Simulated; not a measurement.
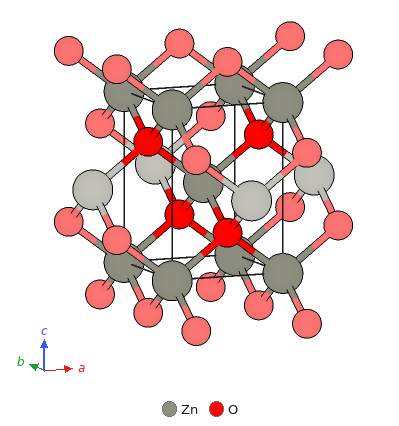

Shown here is a ball-and-stick view of the crystal, taken slightly off an axis. Thin lines show the conventional unit cell, with boundary atoms drawn in all their periodic places. Neighbours across the faces are drawn wherever a bond reaches them, in fainter colours.

ZnO, space group Imm2 (No. 44), a = 3.155 Å, b = 3.284 Å, c = 4.553 Å, α = 90.00°, β = 90.00°, γ = 90.00°. The initial geometry was a structure type filled with these elements by a generator (whether the compound takes this form wasn't checked). The cell was then strained or its atoms displaced on purpose. It went into a calculation with the program.

This one geometry was computed with an electronic-structure code (DFT, plane waves, PAW) at three levels of theory: HSE06, r2SCAN and PBE. It was relaxed with r2SCAN and then strained.

**Which level gives the highest pressure at this volume, and what does that say about its equilibrium volume?**

Highest: PBE (6.0 GPa), which points to the largest equilibrium volume. Lowest, with the smallest volume: r2SCAN (-0.1 GPa). Levels within 0.5 GPa of each other can't be told apart.

**How does the band gap change with the level of theory?**

PBE: a gap of 0.65 eV, direct; r2SCAN: a gap of 1.09 eV, direct; HSE06: a gap of 2.36 eV, direct.

**Collect the results in a table.**

| level | cutoff (eV) | k-mesh of the run's cell | gap (eV) | pressure (GPa) |
| --- | --- | --- | --- | --- |
| HSE06 | 420 | 6×6×6 | 2.36 | 1.6 |
| r2SCAN | 500 | 10×10×10 | 1.09 | -0.1 |
| PBE | 420 | 10×10×10 | 0.65 | 6.0 |

Gaps are taken on the k-mesh, the band path or extra points of each run.

Wall-clock times with 2 atoms in the input: PBE single point, 3.4 s; r2SCAN single point, 7 s; HSE06 single point, 36 s. They ran on 2 threads of Arm Neoverse V1. Launch command: `dft run input.yaml --threads 2 --pin off --max-ram 2211MiB --backend cpu --events-out ev --progress --plain --runs-dir out`. Each time covers all that its run computed. The hosts were shared with other jobs. The program was a development build.
